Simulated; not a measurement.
## Mending a single-point calculation on PtSe₂

System: PtSe₂ (3 atoms in the cell).
Method of the first run: DFT, PBEsol, plane waves, PAW, no spin polarisation.

The structure was built on a prototype by a generator. Some settings of this run were made unusual or wrong on purpose. The geometry comes from this level: r2SCAN. Text and figures count atoms from 1; the logs count them from 0 in places.

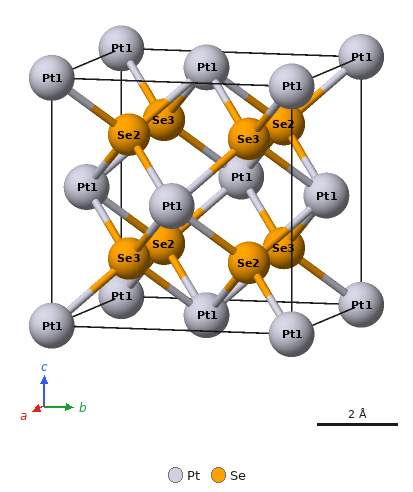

Fig. 1: The input geometry (ball-and-stick view of the cell 4 times as large as that of the calculation, set on its symmetry axes, seen slightly off an axis; atoms are numbered from 1 in the order of the input). Near neighbours in the crystal (not all of them lie inside the picture): Pt has 8 Se at 2.71 Å; Se has 4 Pt at 2.71 Å.

**Input, the first run**
```yaml
crystal:
  lattice:
    - [0.0, 3.1308957811, 3.1308957811]
    - [3.1308957811, 0.0, 3.1308957811]
    - [3.1308957811, 3.1308957811, 0.0]
  atoms:
    - { symbol: Pt, position: [0.0, 0.0, 0.0] }
    - { symbol: Se, position: [0.25, 0.25, 0.25] }
    - { symbol: Se, position: [0.75, 0.75, 0.75] }
kpoints:
  mp_grid: { grid: [2, 4, 6] }
hamiltonian:
  xc: pbesol
scf:
  occupations: { method: fermi_dirac, width: 0.02 }
  n_extra_bands: 4
output:
  forces: true
  stress: true
  eigenvalues: true
```

Command:
```bash
dft run input.yaml --threads 4 --pin off --max-ram 3686MiB --backend cpu --events-out ev --progress --plain --runs-dir out
```

Hardware: 4 threads of an x86-64 CPU, shared host.

**Output, shortened to warnings, some set-up lines, iterations and results (the first run)**
```
Warning: crystal.symmetry: narrowed to the stabiliser of the k-point mesh — unitary ops 48 → 4; excluded 44 operations that carry a point of the 2×4×6 mesh (shift [0, 0, 0]) off the mesh (the run samples exactly the mesh kpoints.mp_grid names, as under crystal.symmetry.detect: false, and its converged state has the mesh's symmetry, not the crystal's; ε∞, the Born charges and the force constants …
Basis set: ecut = 420 eV, 1243 PW (Γ), exchange–correlation on 60×60×60 points (8 copies of the dense FFT grid, shifted against one another)
Symmetry: 4 space group operations
k-points: 21 of 48
Initial density: superposition of atomic densities (neutral atoms: chi_scale 0, normalization atom), corrected by the library's trained network
[...]
SCF iter   1: F=—  HF=-23232.089771 eV  |F-HF|=—  |Δ(HF+E_count)|=         —  Δρ=9.76e-3  dr2=7.09e-2  ethr=1.77e-3  ⟨swp⟩=6.0  Hψ=2270  notcnv=0
SCF iter   2: F=—  HF=-23232.079829 eV  |F-HF|=—  |Δ(HF+E_count)|=   9.94e-3  Δρ=4.80e-3  dr2=1.75e-2  ethr=1.42e-4  ⟨swp⟩=3.0  Hψ=1337  notcnv=0
SCF iter   3: F=—  HF=-23232.076627 eV  |F-HF|=—  |Δ(HF+E_count)|=   3.20e-3  Δρ=3.20e-3  dr2=1.05e-2  ethr=3.49e-5  ⟨swp⟩=2.1  Hψ=1131  notcnv=0
SCF iter   4: F=—  HF=-23232.075433 eV  |F-HF|=—  |Δ(HF+E_count)|=   1.19e-3  Δρ=2.12e-3  dr2=4.24e-3  ethr=2.10e-5  ⟨swp⟩=2.0  Hψ=680  notcnv=0
SCF iter   5: F=—  HF=-23232.074738 eV  |F-HF|=—  |Δ(HF+E_count)|=   6.95e-4  Δρ=6.80e-4  dr2=4.51e-4  ethr=8.48e-6  ⟨swp⟩=2.0  Hψ=707  notcnv=0
SCF iter   6: F=—  HF=-23232.074673 eV  |F-HF|=—  |Δ(HF+E_count)|=   6.48e-5  Δρ=1.93e-4  dr2=2.14e-5  ethr=9.02e-7  ⟨swp⟩=2.0  Hψ=690  notcnv=0
SCF iter   7: F=—  HF=-23232.074673 eV  |F-HF|=—  |Δ(HF+E_count)|=   1.22e-7  Δρ=5.87e-5  dr2=2.24e-6  ethr=4.28e-8  ⟨swp⟩=2.8  Hψ=1093  notcnv=0
SCF iter   8: F=-23232.074674 eV  HF=-23232.074674 eV  |F-HF|=5.12e-8  |Δ(HF+E_count)|=   4.29e-7  Δρ=9.85e-6  dr2=3.94e-8  ethr=2.00e-10  ⟨swp⟩=3.0  Hψ=2609  notcnv=0
SCF 1 converged in 8 iterations: F = -23232.074674 eV  dr2 = 3.94e-8
SCF converged after 8 iterations
Free energy (F): -23232.074674 eV
Harris-Foulkes:  -23232.074674 eV  (|F-HF|=5.12e-8)
Internal energy: -23232.067516 eV  (E = F + TS)
E sigma→0 (E₀):  -23232.071095 eV
Entropy (-TS):   -0.007158 eV (-2.386 meV/atom)
Fermi energy:    13.548128 eV
--- Per-component energies (eV) ---
  E_band       = -963.730537
  E_kinetic    = 870.397512
  E_local      = -6492.518810  (includes V_loc(G=0)·N_el)
  E_nonlocal   = -978.273843
  E_hartree    = 2996.023336
  E_xc         = -465.303694
  E_vxc        = -496.302064  (∫ρ·V_xc dr)
  E_paw        = -13053.819464  (= ΣΔE_a)
  E_vpaw       = 140.920679  (= ΣTr[D̂ρ^β])
  E_aug_tail   = -0.000923  (compensation charges beyond the density's cutoff)
  E_ewald      = -6110.875513
  E_core_change = 2.303882  (= ΣΔE_core)
  E_smearing   = -0.007158  (= −TS)
  E_closure    = -0.000000  (closes the sum)
  Σ components = -23232.074674   (vs F -23232.074674, Δ=0.00e0)
--- Forces (eV/Å), atoms counted from 1 ---
  atom   1  Pt     0.00000000     0.00000000     0.00000000
  atom   2  Se    -0.16578867     0.02761867    -0.02761867
  atom   3  Se     0.16578867    -0.02761867     0.02761867
  max |Σ_I F_I| component: 3.47e-18 eV/Å
--- Stress (GPa, compression-positive) ---
       -3.977024      -0.092332       0.092332
       -0.092331      -3.334141       0.718159
        0.092331       0.718159      -3.334141
  P = ⅓ Tr σ = -3.5484 GPa (-35.484 kbar)
```

> Diagnose this run and give a change of the input that cures it.

Some settings of this run were drawn to be unusual or wrong. It converged; results that depend on the unusual settings are not reference values. The program warns: the k-point mesh lowers the symmetry that the run can use.

A run of the same system that converges differs from this input as follows (lines with − go, lines with + come):
```diff
-  mp_grid: { grid: [2, 4, 6] }
+  mp_grid: { grid: [6, 6, 6] }
```

**Output, shortened to warnings, some set-up lines, iterations and results (the second run)**
```
Basis set: ecut = 420 eV, 1243 PW (Γ), exchange–correlation on 60×60×60 points (8 copies of the dense FFT grid, shifted against one another)
Symmetry: 48 space group operations
k-points: 16 of 216
Initial density: superposition of atomic densities (neutral atoms: chi_scale 0, normalization atom), corrected by the library's trained network
[...]
SCF iter   1: F=—  HF=-23232.052873 eV  |F-HF|=—  |Δ(HF+E_count)|=         —  Δρ=8.57e-3  dr2=4.64e-2  ethr=1.77e-3  ⟨swp⟩=6.1  Hψ=1697  notcnv=0
SCF iter   2: F=—  HF=-23232.045554 eV  |F-HF|=—  |Δ(HF+E_count)|=   7.32e-3  Δρ=2.98e-3  dr2=8.75e-3  ethr=9.27e-5  ⟨swp⟩=3.0  Hψ=1042  notcnv=0
SCF iter   3: F=—  HF=-23232.043969 eV  |F-HF|=—  |Δ(HF+E_count)|=   1.58e-3  Δρ=1.87e-3  dr2=3.19e-3  ethr=1.75e-5  ⟨swp⟩=2.0  Hψ=864  notcnv=0
SCF iter   4: F=—  HF=-23232.043229 eV  |F-HF|=—  |Δ(HF+E_count)|=   7.40e-4  Δρ=7.31e-4  dr2=6.08e-4  ethr=6.37e-6  ⟨swp⟩=2.0  Hψ=864  notcnv=0
SCF iter   5: F=—  HF=-23232.043110 eV  |F-HF|=—  |Δ(HF+E_count)|=   1.19e-4  Δρ=1.98e-4  dr2=3.21e-5  ethr=1.22e-6  ⟨swp⟩=3.0  Hψ=821  notcnv=0
SCF iter   6: F=—  HF=-23232.043119 eV  |F-HF|=—  |Δ(HF+E_count)|=   9.17e-6  Δρ=6.34e-5  dr2=3.25e-6  ethr=6.43e-8  ⟨swp⟩=2.1  Hψ=600  notcnv=0
SCF iter   7: F=-23232.043119 eV  HF=-23232.043119 eV  |F-HF|=1.00e-8  |Δ(HF+E_count)|=   1.31e-7  Δρ=6.36e-6  dr2=1.85e-8  ethr=2.00e-10  ⟨swp⟩=3.1  Hψ=1948  notcnv=0
SCF 1 converged in 7 iterations: F = -23232.043119 eV  dr2 = 1.85e-8
SCF converged after 7 iterations
Free energy (F): -23232.043119 eV
Harris-Foulkes:  -23232.043119 eV  (|F-HF|=1.00e-8)
Internal energy: -23232.037947 eV  (E = F + TS)
E sigma→0 (E₀):  -23232.040533 eV
Entropy (-TS):   -0.005172 eV (-1.724 meV/atom)
Fermi energy:    13.539292 eV
--- Per-component energies (eV) ---
  E_band       = -963.870579
  E_kinetic    = 870.354483
  E_local      = -6492.410326  (includes V_loc(G=0)·N_el)
  E_nonlocal   = -978.132675
  E_hartree    = 2995.898022
  E_xc         = -465.279081
  E_vxc        = -496.266465  (∫ρ·V_xc dr)
  E_paw        = -13053.895818  (= ΣΔE_a)
  E_vpaw       = 140.786740  (= ΣTr[D̂ρ^β])
  E_aug_tail   = -0.000923  (compensation charges beyond the density's cutoff)
  E_ewald      = -6110.875513
  E_core_change = 2.303882  (= ΣΔE_core)
  E_smearing   = -0.005172  (= −TS)
  E_closure    = -0.000000  (closes the sum)
  Σ components = -23232.043119   (vs F -23232.043119, Δ=0.00e0)
--- Forces (eV/Å), atoms counted from 1 ---
  atom   1  Pt    -0.00000000     0.00000000     0.00000000
  atom   2  Se    -0.00000000     0.00000000     0.00000000
  atom   3  Se    -0.00000000    -0.00000000    -0.00000000
  max |Σ_I F_I| component: 1.39e-17 eV/Å
--- Stress (GPa, compression-positive) ---
       -3.431630      -0.000000      -0.000000
        0.000000      -3.431630      -0.000000
       -0.000000      -0.000000      -3.431630
  P = ⅓ Tr σ = -3.4316 GPa (-34.316 kbar)
```

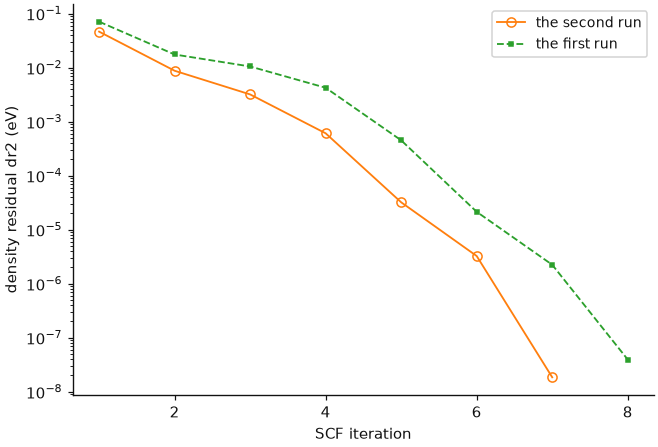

Fig. 2: Convergence of the two runs: density residual dr2 against the SCF iteration. The second run takes 7 iterations in all, and the first run takes 8.

**The two runs side by side**

| quantity | the first run | the second run |
| --- | --- | --- |
| outcome | converged | converged |
| free energy per atom (eV) | −7744.0249 | −7744.0144 |
| energy per atom, smearing taken to zero (eV) | −7744.0237 | −7744.0135 |
| gap on the mesh (eV) | 0.00 | 0.00 |
| pressure (GPa) | −3.55 | −3.43 |
| largest force (eV/Å) | 0.170 | 0.000 |
| SCF iterations | 8 | 7 |
| irreducible k-points | 21 | 16 |
| plane waves at Γ | 1243 | 1243 |
| wall time (shared host) | 1.9 s | 1.8 s |

The free energy of the second run is 10.5 meV per atom higher, which measures how much it depends on this numerical setting. The largest force goes from 0.170 to 0.000 eV/Å. The SCF takes 7 iterations against 8. The irreducible k-points go from 21 to 16.

Notes on the second run: Spin–orbit coupling is left out, which matters for Pt.
